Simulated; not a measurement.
## Two runs on MgO

System: MgO (Pm-3m, 2 atoms in the cell).
Method of run A: DFT, PBE, plane waves, PAW, no spin polarisation.

The structure was built on a prototype by a generator. The geometry comes from this level: r2SCAN. Text and figures count atoms from 1; the logs count them from 0 in places.

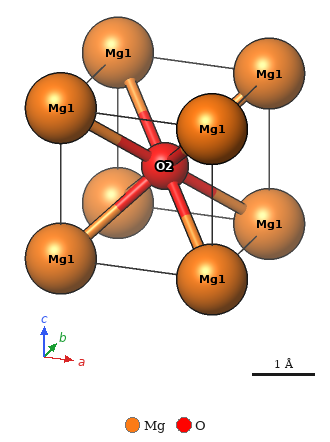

The structure (ball-and-stick view of the cell of the calculation, seen at an oblique angle; atoms are numbered from 1 in the order of the input). Near neighbours in the crystal (not all of them lie inside the picture): Mg has 8 O at 2.27 Å; O has 8 Mg at 2.27 Å.

Input file, run A:
```yaml
crystal:
  lattice:
    - [2.6233491281, 0.0, 0.0]
    - [0.0, 2.6233491281, 0.0]
    - [0.0, 0.0, 2.6233491281]
  atoms:
    - { symbol: Mg, position: [0.0, 0.0, 0.0] }
    - { symbol: O, position: [0.5, 0.5, 0.5] }
kpoints:
  mp_grid: { grid: [10, 10, 10] }
  band_path:
    path:
      - [0.0, 0.0, 0.0]
      - [0.0, 0.5, 0.0]
      - [0.5, 0.5, 0.0]
      - [0.5, 0.5, 0.5]
      - [0.0, 0.5, 0.5]
    npoints: 1
hamiltonian:
  xc: pbe
scf:
  occupations: { method: fixed }
  n_extra_bands: 4
output:
  forces: true
  stress: true
  eigenvalues: true
```

Command:
```bash
dft run input.yaml --threads 2 --pin off --max-ram 3686MiB --backend cpu --events-out ev --progress --plain --runs-dir out
```

Hardware: 2 threads of Arm Neoverse V2, 24 GiB of memory available, shared host.

Output, shortened to warnings, some set-up lines, iterations and results (run A):
```
Basis set: ecut = 420 eV, 365 PW (Γ), exchange–correlation on 36×36×36 points (8 copies of the dense FFT grid, shifted against one another)
Symmetry: 48 space group operations
k-points: 56 of 1000
Initial density: superposition of atomic densities (neutral atoms: chi_scale 0, normalization atom), corrected by the library's trained network
[...]
SCF iter   1: F=—  HF=-2492.621644 eV  |F-HF|=—  |Δ(HF+E_count)|=         —  Δρ=1.74e-3  dr2=3.56e-4  ethr=1.77e-3  ⟨swp⟩=4.4  Hψ=3521  notcnv=0  defer=73
SCF iter   2: F=—  HF=-2492.621583 eV  |F-HF|=—  |Δ(HF+E_count)|=   6.07e-5  Δρ=8.82e-4  dr2=8.31e-5  ethr=2.22e-6  ⟨swp⟩=2.3  Hψ=1491  notcnv=0  defer=101
SCF iter   3: F=—  HF=-2492.621568 eV  |F-HF|=—  |Δ(HF+E_count)|=   1.47e-5  Δρ=4.51e-4  dr2=2.61e-5  ethr=5.19e-7  ⟨swp⟩=2.0  Hψ=1019  notcnv=0  defer=101
SCF iter   4: F=—  HF=-2492.621564 eV  |F-HF|=—  |Δ(HF+E_count)|=   4.38e-6  Δρ=2.60e-4  dr2=9.39e-6  ethr=1.63e-7  ⟨swp⟩=2.0  Hψ=917  notcnv=0  defer=101
SCF iter   5: F=—  HF=-2492.621562 eV  |F-HF|=—  |Δ(HF+E_count)|=   1.90e-6  Δρ=1.44e-4  dr2=2.99e-6  ethr=5.87e-8  ⟨swp⟩=1.1  Hψ=681  notcnv=0  defer=101
SCF iter   6: F=—  HF=-2492.621561 eV  |F-HF|=—  |Δ(HF+E_count)|=   7.77e-7  Δρ=4.33e-5  dr2=2.72e-7  ethr=1.87e-8  ⟨swp⟩=2.0  Hψ=771  notcnv=0  defer=101
SCF iter   7: F=-2492.621561 eV  HF=-2492.621561 eV  |F-HF|=6.30e-9  |Δ(HF+E_count)|=   7.26e-8  Δρ=7.10e-6  dr2=7.49e-9  ethr=6.25e-10  ⟨swp⟩=6.4  Hψ=2832  notcnv=0
SCF 1 converged in 7 iterations: F = -2492.621561 eV  dr2 = 7.49e-9
NSCF: frozen V_eff on 5 k-points
SCF converged after 7 iterations
Free energy (F): -2492.621561 eV
Harris-Foulkes:  -2492.621561 eV  (|F-HF|=6.30e-9)
Internal energy: -2492.621561 eV  (E = F + TS)
E sigma→0 (E₀):  -2492.621561 eV
Fermi energy:    10.239894 eV
--- Per-component energies (eV) ---
  E_band       = -286.083154
  E_kinetic    = 255.407397
  E_local      = -1538.354102  (includes V_loc(G=0)·N_el)
  E_nonlocal   = 142.887898
  E_hartree    = 526.000644
  E_xc         = -105.197576
  E_vxc        = -134.829997  (∫ρ·V_xc dr)
  E_paw        = -450.224175  (= ΣΔE_a)
  E_vpaw       = -63.199217  (= ΣTr[D̂ρ^β])
  E_aug_tail   = 0.002449  (compensation charges beyond the density's cutoff)
  E_ewald      = -1323.144096
  E_smearing   = -0.000000  (= −TS)
  E_closure    = 0.000000  (closes the sum)
  Σ components = -2492.621561   (vs F -2492.621561, Δ=0.00e0)
--- Forces (eV/Å), atoms counted from 1 ---
  atom   1  Mg    -0.00000000     0.00000000     0.00000000
  atom   2  O      0.00000000    -0.00000000     0.00000000
  max |Σ_I F_I| component: 9.40e-30 eV/Å
--- Stress (GPa, compression-positive) ---
        6.240428       0.000000       0.000000
        0.000000       6.240428       0.000000
       -0.000000       0.000000       6.240428
  P = ⅓ Tr σ = 6.2404 GPa (62.404 kbar)
```

For run B the input was changed thus:
```diff
-  xc: pbe
+  xc: r2scan
```

What does this change do to the results?

The total energies belong to different methods, so their difference says nothing on which is more stable or more accurate. The gap on the mesh goes from 2.64 to 3.49 eV. The pressure goes from 6.24 to 0.01 GPa. The functional changes from PBE to r2SCAN. The SCF takes 6 iterations against 7. The default cutoff goes from 420 to 500 eV with the change. The plane waves at Γ go from 365 to 461.

Output, shortened to warnings, some set-up lines, iterations and results (run B):
```
Basis set: ecut = 500 eV, 461 PW (Γ), exchange–correlation on 80×80×80 points (64 copies of the dense FFT grid, shifted against one another)
Symmetry: 48 space group operations
k-points: 56 of 1000
Initial density: superposition of atomic densities (neutral atoms: chi_scale 0, normalization atom), corrected by the library's trained network
[...]
SCF iter   1: F=—  HF=-2496.609324 eV  |F-HF|=—  |Δ(HF+E_count)|=         —  Δρ=9.90e-3  dr2=1.25e-2  dr2_τ=6.34e-2  ethr=1.77e-3  ⟨swp⟩=4.4  Hψ=3587  notcnv=0  defer=77
SCF iter   2: F=—  HF=-2496.714051 eV  |F-HF|=—  |Δ(HF+E_count)|=   1.05e-1  Δρ=4.96e-3  dr2=2.12e-3  dr2_τ=2.43e-4  ethr=7.78e-5  ⟨swp⟩=2.8  Hψ=1730  notcnv=0  defer=95
SCF iter   3: F=—  HF=-2496.714054 eV  |F-HF|=—  |Δ(HF+E_count)|=   2.70e-6  Δρ=9.99e-4  dr2=7.37e-5  dr2_τ=1.31e-5  ethr=1.33e-5  ⟨swp⟩=2.0  Hψ=795  notcnv=0  defer=101
SCF iter   4: F=—  HF=-2496.714051 eV  |F-HF|=—  |Δ(HF+E_count)|=   2.61e-6  Δρ=7.04e-5  dr2=5.71e-7  dr2_τ=1.06e-7  ethr=4.61e-7  ⟨swp⟩=2.6  Hψ=1216  notcnv=0  defer=93
SCF iter   5: F=—  HF=-2496.714051 eV  |F-HF|=—  |Δ(HF+E_count)|=   5.11e-8  Δρ=3.41e-5  dr2=1.13e-7  dr2_τ=1.91e-8  ethr=3.57e-9  ⟨swp⟩=2.2  Hψ=933  notcnv=0  defer=93
SCF iter   6: F=-2496.714051 eV  HF=-2496.714051 eV  |F-HF|=1.41e-9  |Δ(HF+E_count)|=   6.59e-8  Δρ=9.42e-6  dr2=7.85e-9  dr2_τ=2.51e-9  ethr=6.25e-10  ⟨swp⟩=6.2  Hψ=3117  …
SCF 1 converged in 6 iterations: F = -2496.714051 eV  dr2 = 7.85e-9
NSCF: frozen V_eff on 5 k-points
SCF converged after 6 iterations
Free energy (F): -2496.714051 eV
Harris-Foulkes:  -2496.714051 eV  (|F-HF|=1.41e-9)
Internal energy: -2496.714051 eV  (E = F + TS)
E sigma→0 (E₀):  -2496.714051 eV
Fermi energy:    9.930054 eV
--- Per-component energies (eV) ---
  E_band       = -306.002046
  E_kinetic    = 256.165141
  E_local      = -1540.684243  (includes V_loc(G=0)·N_el)
  E_nonlocal   = 142.595502
  E_hartree    = 527.659307
  E_xc         = -103.053558
  E_vxc        = -148.828593  (∫ρ·V_xc dr)
  E_paw        = -456.194852  (= ΣΔE_a)
  E_vpaw       = -80.230419  (= ΣTr[D̂ρ^β])
  E_aug_tail   = 0.000897  (compensation charges beyond the density's cutoff)
  E_vtau       = 9.662677  (kinetic-family band-sum trace: ∫τ·v_τ [+ j·A + Jᵃ·Aᵃ] dr)
  E_ewald      = -1323.144096
  E_core_change = -0.058149  (= ΣΔE_core)
  E_smearing   = -0.000000  (= −TS)
  E_closure    = -0.000000  (closes the sum)
  Σ components = -2496.714051   (vs F -2496.714051, Δ=0.00e0)
--- Forces (eV/Å), atoms counted from 1 ---
  atom   1  Mg    -0.00000000     0.00000000     0.00000000
  atom   2  O      0.00000000    -0.00000000     0.00000000
  max |Σ_I F_I| component: 6.56e-30 eV/Å
--- Stress (GPa, compression-positive) ---
        0.011800       0.000000       0.000000
        0.000000       0.011800       0.000000
        0.000000       0.000000       0.011800
  P = ⅓ Tr σ = 0.0118 GPa (0.118 kbar)
```

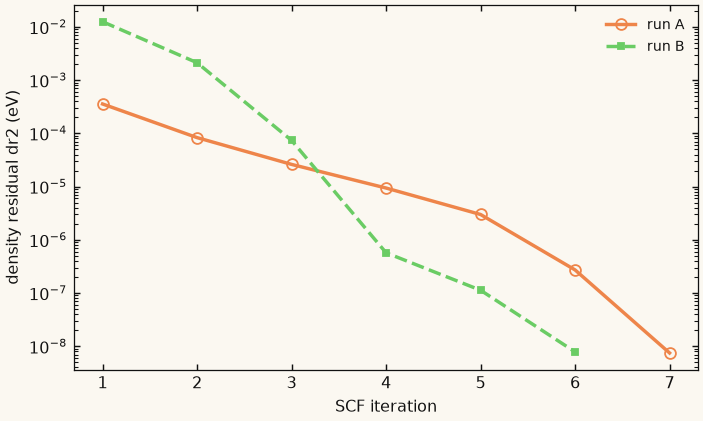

Convergence of the two runs: density residual dr2 against the SCF iteration. Run A takes 7 iterations in all, and run B takes 6.

The two runs side by side:

| quantity | run A | run B |
| --- | --- | --- |
| outcome | converged | converged |
| free energy per atom (eV) | −1246.3108 | −1248.3570 |
| gap on the mesh (eV) | 2.64 | 3.49 |
| pressure (GPa) | 6.24 | 0.01 |
| largest force (eV/Å) | 0.000 | 0.000 |
| SCF iterations | 7 | 6 |
| irreducible k-points | 56 | 56 |
| plane waves at Γ | 365 | 461 |
| wall time (shared host) | 0.59 s | 1.1 s |

For run A: The cell is under a pressure of 6.2 GPa at this level, so it is not at its volume of zero pressure.
